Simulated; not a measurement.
# YbO (rocksalt): zero-pressure volume and bulk modulus with PBEsol + D3(BJ)

Aim: take the cell of YbO (rocksalt) to zero pressure with PBEsol + D3(BJ), then fit an equation of state.

Program: an electronic-structure code. Level of theory: DFT PBEsol + D3(BJ), scalar-relativistic, plane waves, PAW. These are calculated values, not measurements.

**1. The system as given**

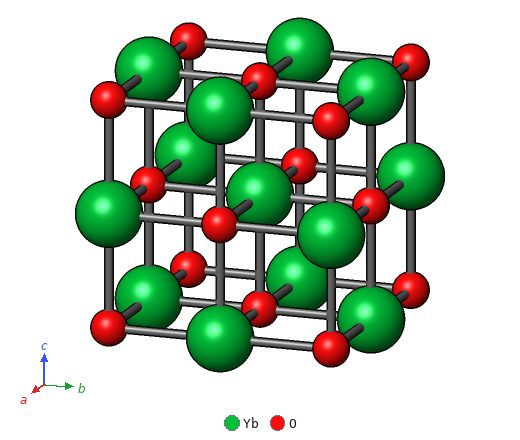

Start, viewed slightly off an axis; ytterbium green, oxygen red. Atoms on the faces are drawn again on the opposite ones. The cell drawn here is the conventional one.

As a file:

```
Yb O
1.0
     0.00000    2.43000    2.43000
     2.43000    0.00000    2.43000
     2.43000    2.43000    0.00000
Yb O
1 1
Direct
  0.50000 0.50000 0.50000
  0.00000 0.00000 0.00000
```

At PBE, an earlier run found -2.90 GPa for this cell of 14.349 Å³/atom (8×8×8 mesh), metallic.

**2. At the given cell**

The input, input.yaml:

```yaml
crystal:
  lattice:
    - [0.0, 2.4299996048, 2.4299996048]
    - [2.4299996048, 0.0, 2.4299996048]
    - [2.4299996048, 2.4299996048, 0.0]
  atoms:
    - { symbol: Yb, position: [0.5, 0.5, 0.5] }
    - { symbol: O, position: [0.0, 0.0, 0.0] }
basis:
  ecutwfc: 420
  ecutrho_ratio: 4
kpoints:
  mp_grid: { grid: [8, 8, 8] }
hamiltonian:
  xc: pbesol
  dispersion: d3bj
scf:
  occupations: { method: gaussian, width: 0.05 }
output:
  forces: true
  stress: true
  eigenvalues: true
```

Launch:

```console
> dft run input.yaml --threads 4 --pin off --max-ram 6144MiB --backend cpu --events-out ev --progress --plain --runs-dir out
```

The program printed, shortened:

```text
Warning: RAYON_NUM_THREADS=4 ignored (pool sized by the plan → 4); use --threads N
[...]
Pseudopotentials: kind: paw
Pseudopotential: Yb, paw, valence charge 24, recommended cutoff 420 eV (normal), Yb.paw
Pseudopotential: O, paw, valence charge 6, recommended cutoff 420 eV (normal), O.paw
Functional definition: PBEsol
[...]
Crystal: 2 atoms, lattice volume = 28.698 Å³
Basis set: ecut = 420 eV, 537 PW (Γ), exchange–correlation on 48×48×48 points (8 copies of the dense FFT grid, shifted against one another)
Bands: 19, of which v1, the nominal top of the filled ones, is band 15 counted from 1 (14 counted from 0)
Symmetry: 48 space group operations
Space group: Fm-3m (ITA 225), of the structure as read, at distance tolerance 3.1e-5 Å
k-points: 29 of 512
[...]
SCF iter   1: F=—  HF=-14241.369964 eV  |F-HF|=—  |Δ(HF+E_count)|=         —  Δρ=1.86e-2  dr2=8.95e-2  ethr=1.77e-3  ⟨swp⟩=5.6  Hψ=2685  notcnv=0
[...]
SCF iter   6: F=-14241.346372 eV  HF=-14241.346372 eV  |F-HF|=1.84e-9  |Δ(HF+E_count)|=   7.38e-8  Δρ=5.50e-6  dr2=4.09e-9  ethr=3.33e-10  ⟨swp⟩=7.2  Hψ=3048  notcnv=0
[...]
SCF converged after 6 iterations
Free energy (F): -14241.346372 eV
[...]
E sigma→0 (E₀):  -14241.345412 eV
Entropy (-TS):   -0.001920 eV (-0.960 meV/atom)
Fermi energy:    16.476431 eV
[...]
--- Forces (eV/Å), atoms counted from 1 ---
  atom   1  Yb     0.00000000    -0.00000000    -0.00000000
  atom   2  O     -0.00000000     0.00000000     0.00000000
[...]
--- Stress (GPa, compression-positive) ---
      -12.804888       0.000000      -0.000000
       -0.000000     -12.804888       0.000000
        0.000000       0.000000     -12.804888
  P = ⅓ Tr σ = -12.8049 GPa (-128.049 kbar)
--- Band table (eV; the first three rows and the last of 29) ---
  k-point 0: bands = ["-34.9461", "-7.0460", "-7.0460", "-7.0460", "-3.1630", "12.1342", "12.1342", "12.1342", "15.9124", "15.9776", "16.2884", "16.2884", "16.2884", "16.5004", "16.5004", "16.5004", "19.0340", "19.0340", "19.0340"]
[...]
```

Wall time 0.47 s (4 threads of Intel Xeon Platinum 8375C at 2.90GHz (Ice Lake), shared host); peak memory 0.37 GiB.

In short: volume 14.349 Å³/atom, pressure -12.80 GPa, no gap.

**3. Stepping to 13.124 Å³/atom**

input.yaml: that of step 2 with these lines changed.

```diff
@@ -2,5 +2,5 @@
   lattice:
-    - [0.0, 2.4299996048, 2.4299996048]
-    - [2.4299996048, 0.0, 2.4299996048]
-    - [2.4299996048, 2.4299996048, 0.0]
+    - [0.0, 2.3587866569, 2.3587866569]
+    - [2.3587866569, 0.0, 2.3587866569]
+    - [2.3587866569, 2.3587866569, 0.0]
   atoms:
```

Launch:

```console
> dft run input.yaml --threads 4 --pin off --max-ram 6144MiB --backend cpu --events-out ev --progress --plain --runs-dir out
```

The program printed, shortened:

```text
Warning: RAYON_NUM_THREADS=4 ignored (pool sized by the plan → 4); use --threads N
[...]
[... 4 set-up lines as earlier in the session ...]
[...]
Crystal: 2 atoms, lattice volume = 26.248 Å³
Basis set: ecut = 420 eV, 531 PW (Γ), exchange–correlation on 48×48×48 points (8 copies of the dense FFT grid, shifted against one another)
Bands: 19, of which v1, the nominal top of the filled ones, is band 15 counted from 1 (14 counted from 0)
[... 1 set-up line as earlier in the session ...]
Space group: Fm-3m (ITA 225), of the structure as read, at distance tolerance 3.0e-5 Å
k-points: 29 of 512
[...]
SCF iter   1: F=—  HF=-14241.496198 eV  |F-HF|=—  |Δ(HF+E_count)|=         —  Δρ=1.72e-2  dr2=6.67e-2  ethr=1.77e-3  ⟨swp⟩=6.0  Hψ=2849  notcnv=0
[...]
SCF iter   6: F=-14241.477491 eV  HF=-14241.477491 eV  |F-HF|=1.29e-10  |Δ(HF+E_count)|=   2.57e-9  Δρ=3.21e-6  dr2=1.23e-9  ethr=2.35e-10  ⟨swp⟩=5.2  Hψ=3171  notcnv=0
[...]
SCF converged after 6 iterations
Free energy (F): -14241.477491 eV
[...]
E sigma→0 (E₀):  -14241.476666 eV
Entropy (-TS):   -0.001649 eV (-0.825 meV/atom)
Fermi energy:    18.129719 eV
[...]
--- Forces (eV/Å), atoms counted from 1 ---
  atom   1  Yb     0.00000000     0.00000000     0.00000000
  atom   2  O     -0.00000000     0.00000000    -0.00000000
[...]
--- Stress (GPa, compression-positive) ---
       -3.475918       0.000000      -0.000000
        0.000000      -3.475918       0.000000
        0.000000      -0.000000      -3.475918
  P = ⅓ Tr σ = -3.4759 GPa (-34.759 kbar)
--- Band table (eV; the first three rows and the last of 29) ---
  k-point 0: bands = ["-33.2627", "-5.2673", "-5.2673", "-5.2673", "-1.8909", "13.5664", "13.5664", "13.5664", "17.5368", "17.9042", "17.9042", "17.9042", "18.0912", "18.1716", "18.1716", "18.1716", "20.6754", "20.6754", "20.6754"]
[...]
```

Wall time 0.48 s (4 threads of Intel Xeon Platinum 8375C at 2.90GHz (Ice Lake), shared host); peak memory 0.37 GiB.

Read off: volume 13.124 Å³/atom, pressure -3.48 GPa, a metal on this mesh.

**4. Stepping to 12.789 Å³/atom**

input.yaml: that of step 3 with these lines changed.

```diff
@@ -2,5 +2,5 @@
   lattice:
-    - [0.0, 2.3587866569, 2.3587866569]
-    - [2.3587866569, 0.0, 2.3587866569]
-    - [2.3587866569, 2.3587866569, 0.0]
+    - [0.0, 2.3385706385, 2.3385706385]
+    - [2.3385706385, 0.0, 2.3385706385]
+    - [2.3385706385, 2.3385706385, 0.0]
   atoms:
```

Launch:

```console
> dft run input.yaml --threads 4 --pin off --max-ram 6144MiB --backend cpu --events-out ev --progress --plain --runs-dir out
```

The program printed, shortened:

```text
Warning: RAYON_NUM_THREADS=4 ignored (pool sized by the plan → 4); use --threads N
[...]
[... 4 set-up lines as earlier in the session ...]
[...]
Crystal: 2 atoms, lattice volume = 25.579 Å³
Basis set: ecut = 420 eV, 531 PW (Γ), exchange–correlation on 48×48×48 points (8 copies of the dense FFT grid, shifted against one another)
Bands: 19, of which v1, the nominal top of the filled ones, is band 15 counted from 1 (14 counted from 0)
[... 1 set-up line as earlier in the session ...]
Space group: Fm-3m (ITA 225), of the structure as read, at distance tolerance 2.9e-5 Å
k-points: 29 of 512
[...]
SCF iter   1: F=—  HF=-14241.501703 eV  |F-HF|=—  |Δ(HF+E_count)|=         —  Δρ=1.67e-2  dr2=6.00e-2  ethr=1.77e-3  ⟨swp⟩=6.2  Hψ=3038  notcnv=0
[...]
SCF iter   6: F=-14241.485088 eV  HF=-14241.485088 eV  |F-HF|=1.12e-8  |Δ(HF+E_count)|=   1.58e-7  Δρ=1.52e-5  dr2=2.04e-8  ethr=3.33e-10  ⟨swp⟩=9.6  Hψ=3815  notcnv=0
[...]
SCF converged after 6 iterations
Free energy (F): -14241.485088 eV
[...]
E sigma→0 (E₀):  -14241.484373 eV
Entropy (-TS):   -0.001429 eV (-0.714 meV/atom)
Fermi energy:    18.644004 eV
[...]
--- Forces (eV/Å), atoms counted from 1 ---
  atom   1  Yb     0.00000000    -0.00000000    -0.00000000
  atom   2  O     -0.00000000     0.00000000    -0.00000000
[...]
--- Stress (GPa, compression-positive) ---
       -0.007791      -0.000000       0.000000
        0.000000      -0.007791       0.000000
        0.000000      -0.000000      -0.007791
  P = ⅓ Tr σ = -0.0078 GPa (-0.078 kbar)
--- Band table (eV; the first three rows and the last of 29) ---
  k-point 0: bands = ["-32.7492", "-4.7230", "-4.7230", "-4.7230", "-1.4991", "14.0056", "14.0056", "14.0056", "18.0166", "18.4030", "18.4030", "18.4030", "18.6887", "18.6887", "18.6887", "18.7643", "21.1746", "21.1746", "21.1746"]
[...]
```

It took 0.5 s on 4 threads of Intel Xeon Platinum 8375C at 2.90GHz (Ice Lake), shared host; peak memory 0.37 GiB.

Read off: volume 12.789 Å³/atom, pressure -0.01 GPa, a metal on this mesh.

**5. Volume × 0.98 of the new zero**

input.yaml: that of step 4 with these lines changed.

```diff
@@ -2,5 +2,5 @@
   lattice:
-    - [0.0, 2.3385706385, 2.3385706385]
-    - [2.3385706385, 0.0, 2.3385706385]
-    - [2.3385706385, 2.3385706385, 0.0]
+    - [0.0, 2.3228750606, 2.3228750606]
+    - [2.3228750606, 0.0, 2.3228750606]
+    - [2.3228750606, 2.3228750606, 0.0]
   atoms:
```

Launch:

```console
> dft run input.yaml --threads 4 --pin off --max-ram 6144MiB --backend cpu --events-out ev --progress --plain --runs-dir out
```

The program printed, shortened:

```text
Warning: RAYON_NUM_THREADS=4 ignored (pool sized by the plan → 4); use --threads N
[...]
[... 4 set-up lines as earlier in the session ...]
[...]
Crystal: 2 atoms, lattice volume = 25.067 Å³
Basis set: ecut = 420 eV, 531 PW (Γ), exchange–correlation on 48×48×48 points (8 copies of the dense FFT grid, shifted against one another)
Bands: 19, of which v1, the nominal top of the filled ones, is band 15 counted from 1 (14 counted from 0)
[... 2 set-up lines as earlier in the session ...]
k-points: 29 of 512
[...]
SCF iter   1: F=—  HF=-14241.495184 eV  |F-HF|=—  |Δ(HF+E_count)|=         —  Δρ=1.63e-2  dr2=5.49e-2  ethr=1.77e-3  ⟨swp⟩=6.3  Hψ=3045  notcnv=0
[...]
SCF iter   6: F=-14241.480102 eV  HF=-14241.480102 eV  |F-HF|=6.71e-9  |Δ(HF+E_count)|=   6.72e-8  Δρ=4.30e-6  dr2=2.58e-9  ethr=3.33e-10  ⟨swp⟩=8.6  Hψ=3426  notcnv=0
[...]
SCF converged after 6 iterations
Free energy (F): -14241.480102 eV
[...]
E sigma→0 (E₀):  -14241.479411 eV
Entropy (-TS):   -0.001380 eV (-0.690 meV/atom)
Fermi energy:    19.046694 eV
[...]
--- Forces (eV/Å), atoms counted from 1 ---
  atom   1  Yb     0.00000000    -0.00000000     0.00000000
  atom   2  O     -0.00000000     0.00000000    -0.00000000
[...]
--- Stress (GPa, compression-positive) ---
        3.131565      -0.000000       0.000000
        0.000000       3.131565      -0.000000
        0.000000       0.000000       3.131565
  P = ⅓ Tr σ = 3.1316 GPa (31.316 kbar)
--- Band table (eV; the first three rows and the last of 29) ---
  k-point 0: bands = ["-32.3448", "-4.2922", "-4.2922", "-4.2922", "-1.1840", "14.3572", "14.3572", "14.3572", "18.3938", "18.7949", "18.7949", "18.7949", "19.0961", "19.0961", "19.0961", "19.3041", "21.5715", "21.5715", "21.5715"]
[...]
```

Run time: 0.49 s. Hardware: 4 threads of Intel Xeon Platinum 8375C at 2.90GHz (Ice Lake), shared host; peak memory 0.37 GiB.

In short: volume 12.534 Å³/atom, pressure 3.13 GPa, no gap.

**6. Volume × 1.02 of the new zero**

input.yaml: that of step 5 with these lines changed.

```diff
@@ -2,5 +2,5 @@
   lattice:
-    - [0.0, 2.3228750606, 2.3228750606]
-    - [2.3228750606, 0.0, 2.3228750606]
-    - [2.3228750606, 2.3228750606, 0.0]
+    - [0.0, 2.3540583126, 2.3540583126]
+    - [2.3540583126, 0.0, 2.3540583126]
+    - [2.3540583126, 2.3540583126, 0.0]
   atoms:
```

Launch:

```console
> dft run input.yaml --threads 4 --pin off --max-ram 6144MiB --backend cpu --events-out ev --progress --plain --runs-dir out
```

The program printed, shortened:

```text
Warning: RAYON_NUM_THREADS=4 ignored (pool sized by the plan → 4); use --threads N
[...]
[... 4 set-up lines as earlier in the session ...]
[...]
Crystal: 2 atoms, lattice volume = 26.090 Å³
Basis set: ecut = 420 eV, 531 PW (Γ), exchange–correlation on 48×48×48 points (8 copies of the dense FFT grid, shifted against one another)
Bands: 19, of which v1, the nominal top of the filled ones, is band 15 counted from 1 (14 counted from 0)
[... 2 set-up lines as earlier in the session ...]
k-points: 29 of 512
[...]
SCF iter   1: F=—  HF=-14241.498616 eV  |F-HF|=—  |Δ(HF+E_count)|=         —  Δρ=1.71e-2  dr2=6.51e-2  ethr=1.77e-3  ⟨swp⟩=6.1  Hψ=2893  notcnv=0
[...]
SCF iter   7: F=-14241.480695 eV  HF=-14241.480695 eV  |F-HF|=2.21e-8  |Δ(HF+E_count)|=   9.66e-9  Δρ=5.01e-6  dr2=3.78e-9  ethr=3.33e-10  ⟨swp⟩=8.1  Hψ=3279  notcnv=0
[...]
SCF converged after 7 iterations
Free energy (F): -14241.480695 eV
[...]
E sigma→0 (E₀):  -14241.479890 eV
Entropy (-TS):   -0.001612 eV (-0.806 meV/atom)
Fermi energy:    18.249910 eV
[...]
--- Forces (eV/Å), atoms counted from 1 ---
  atom   1  Yb     0.00000000     0.00000000     0.00000000
  atom   2  O     -0.00000000     0.00000000     0.00000000
[...]
--- Stress (GPa, compression-positive) ---
       -2.722907      -0.000000       0.000000
       -0.000000      -2.722907       0.000000
       -0.000000      -0.000000      -2.722907
  P = ⅓ Tr σ = -2.7229 GPa (-27.229 kbar)
--- Band table (eV; the first three rows and the last of 29) ---
  k-point 0: bands = ["-33.1430", "-5.1408", "-5.1408", "-5.1408", "-1.8007", "13.6678", "13.6678", "13.6678", "17.6486", "18.0205", "18.0205", "18.0205", "18.2464", "18.2920", "18.2920", "18.2920", "20.7910", "20.7910", "20.7910"]
[...]
```

Run time: 0.5 s. Hardware: 4 threads of Intel Xeon Platinum 8375C at 2.90GHz (Ice Lake), shared host; peak memory 0.37 GiB.

Result: volume 13.045 Å³/atom, pressure -2.72 GPa, a metal on this mesh.

**7. Volume × 0.96 of the new zero**

input.yaml: that of step 6 with these lines changed.

```diff
@@ -2,5 +2,5 @@
   lattice:
-    - [0.0, 2.3540583126, 2.3540583126]
-    - [2.3540583126, 0.0, 2.3540583126]
-    - [2.3540583126, 2.3540583126, 0.0]
+    - [0.0, 2.3069644581, 2.3069644581]
+    - [2.3069644581, 0.0, 2.3069644581]
+    - [2.3069644581, 2.3069644581, 0.0]
   atoms:
```

Launch:

```console
> dft run input.yaml --threads 4 --pin off --max-ram 6144MiB --backend cpu --events-out ev --progress --plain --runs-dir out
```

The program printed, shortened:

```text
Warning: RAYON_NUM_THREADS=4 ignored (pool sized by the plan → 4); use --threads N
[...]
[... 4 set-up lines as earlier in the session ...]
[...]
Crystal: 2 atoms, lattice volume = 24.556 Å³
Basis set: ecut = 420 eV, 531 PW (Γ), exchange–correlation on 48×48×48 points (8 copies of the dense FFT grid, shifted against one another)
Bands: 19, of which v1, the nominal top of the filled ones, is band 15 counted from 1 (14 counted from 0)
[... 2 set-up lines as earlier in the session ...]
k-points: 29 of 512
[...]
SCF iter   1: F=—  HF=-14241.479055 eV  |F-HF|=—  |Δ(HF+E_count)|=         —  Δρ=1.59e-2  dr2=5.02e-2  ethr=1.77e-3  ⟨swp⟩=6.1  Hψ=3028  notcnv=0
[...]
SCF iter   6: F=-14241.464785 eV  HF=-14241.464785 eV  |F-HF|=1.21e-8  |Δ(HF+E_count)|=   1.17e-8  Δρ=9.20e-6  dr2=1.10e-8  ethr=2.78e-10  ⟨swp⟩=6.1  Hψ=3439  notcnv=0
[...]
SCF converged after 6 iterations
Free energy (F): -14241.464785 eV
[...]
E sigma→0 (E₀):  -14241.464118 eV
Entropy (-TS):   -0.001334 eV (-0.667 meV/atom)
Fermi energy:    19.465752 eV
[...]
--- Forces (eV/Å), atoms counted from 1 ---
  atom   1  Yb     0.00000000     0.00000000    -0.00000000
  atom   2  O     -0.00000000     0.00000000     0.00000000
[...]
--- Stress (GPa, compression-positive) ---
        6.655909      -0.000000       0.000000
        0.000000       6.655909       0.000000
        0.000000       0.000000       6.655909
  P = ⅓ Tr σ = 6.6559 GPa (66.559 kbar)
--- Band table (eV; the first three rows and the last of 29) ---
  k-point 0: bands = ["-31.9257", "-3.8447", "-3.8447", "-3.8447", "-0.8549", "14.7237", "14.7237", "14.7237", "18.7856", "19.2025", "19.2025", "19.2025", "19.5202", "19.5202", "19.5202", "19.8678", "21.9836", "21.9836", "21.9836"]
[...]
```

It took 0.51 s on 4 threads of Intel Xeon Platinum 8375C at 2.90GHz (Ice Lake), shared host; peak memory 0.37 GiB.

This gives: volume 12.278 Å³/atom, pressure 6.66 GPa, metallic.

**8. Volume × 1.04 of the new zero**

input.yaml: that of step 7 with these lines changed.

```diff
@@ -2,5 +2,5 @@
   lattice:
-    - [0.0, 2.3069644581, 2.3069644581]
-    - [2.3069644581, 0.0, 2.3069644581]
-    - [2.3069644581, 2.3069644581, 0.0]
+    - [0.0, 2.3693448339, 2.3693448339]
+    - [2.3693448339, 0.0, 2.3693448339]
+    - [2.3693448339, 2.3693448339, 0.0]
   atoms:
```

Launch:

```console
> dft run input.yaml --threads 4 --pin off --max-ram 6144MiB --backend cpu --events-out ev --progress --plain --runs-dir out
```

The program printed, shortened:

```text
Warning: RAYON_NUM_THREADS=4 ignored (pool sized by the plan → 4); use --threads N
[...]
[... 4 set-up lines as earlier in the session ...]
[...]
Crystal: 2 atoms, lattice volume = 26.602 Å³
Basis set: ecut = 420 eV, 531 PW (Γ), exchange–correlation on 48×48×48 points (8 copies of the dense FFT grid, shifted against one another)
Bands: 19, of which v1, the nominal top of the filled ones, is band 15 counted from 1 (14 counted from 0)
[... 2 set-up lines as earlier in the session ...]
k-points: 29 of 512
[...]
SCF iter   1: F=—  HF=-14241.487853 eV  |F-HF|=—  |Δ(HF+E_count)|=         —  Δρ=1.75e-2  dr2=7.01e-2  ethr=1.77e-3  ⟨swp⟩=5.8  Hψ=2729  notcnv=0
[...]
SCF iter   6: F=-14241.468104 eV  HF=-14241.468104 eV  |F-HF|=4.42e-10  |Δ(HF+E_count)|=   2.54e-8  Δρ=3.78e-6  dr2=1.60e-9  ethr=3.33e-10  ⟨swp⟩=7.2  Hψ=2938  notcnv=0
[...]
SCF converged after 6 iterations
Free energy (F): -14241.468104 eV
[...]
E sigma→0 (E₀):  -14241.467266 eV
Entropy (-TS):   -0.001675 eV (-0.838 meV/atom)
Fermi energy:    17.871472 eV
[...]
--- Forces (eV/Å), atoms counted from 1 ---
  atom   1  Yb     0.00000000     0.00000000    -0.00000000
  atom   2  O     -0.00000000     0.00000000    -0.00000000
[...]
--- Stress (GPa, compression-positive) ---
       -5.161616       0.000000      -0.000000
        0.000000      -5.161616       0.000000
       -0.000000      -0.000000      -5.161616
  P = ⅓ Tr σ = -5.1616 GPa (-51.616 kbar)
--- Band table (eV; the first three rows and the last of 29) ---
  k-point 0: bands = ["-33.5233", "-5.5435", "-5.5435", "-5.5435", "-2.0900", "13.3430", "13.3430", "13.3430", "17.2944", "17.6526", "17.6526", "17.6526", "17.7497", "17.9108", "17.9108", "17.9108", "20.4210", "20.4210", "20.4210"]
[...]
```

Run time: 0.48 s. Hardware: 4 threads of Intel Xeon Platinum 8375C at 2.90GHz (Ice Lake), shared host; peak memory 0.36 GiB.

Read off: volume 13.301 Å³/atom, pressure -5.16 GPa, metallic.

**9. Energy and pressure against volume**

Energies have the smearing extrapolated to zero and count from the lowest point.

```tsv
volume (Å³/atom)	energy (meV/atom)	pressure (GPa)
12.278	10.13	6.66
12.534	2.48	3.13
12.789	0.00	-0.01
13.045	2.24	-2.72
13.301	8.55	-5.16
```

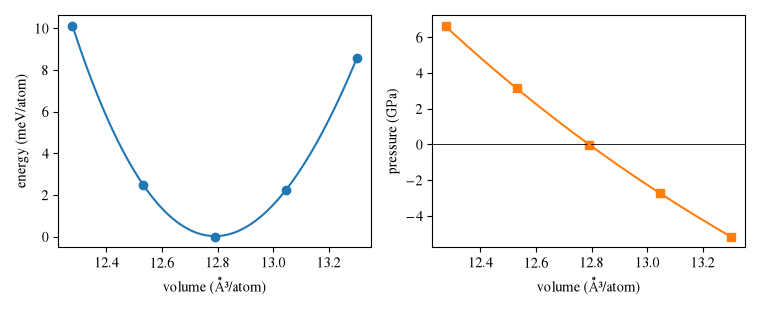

Energy and pressure against volume; lines are the Birch–Murnaghan fit to the energies.

**10. Results**

| quantity | value |
| --- | --- |
| V0 | 12.791 Å³/atom |
| B0 | 145 GPa |
| gap on the mesh | none (metal) |
| dispersion energy | -354 meV/atom |
| time in all | 3.4 s |

In words: PBEsol + D3(BJ) puts the minimum at 12.79 Å³/atom, -10.9 % from the cell given, which stood at -2.9 GPa under PBE, with a bulk modulus of 145 GPa. The PAW datasets were made for PBE. Spin polarisation wasn't allowed in this run. Without a U the filled Yb 4f bands lie too high, so the metal found here may be the functional's error. Spin–orbit coupling is left out, though the cell holds Yb; it splits the 4f levels.
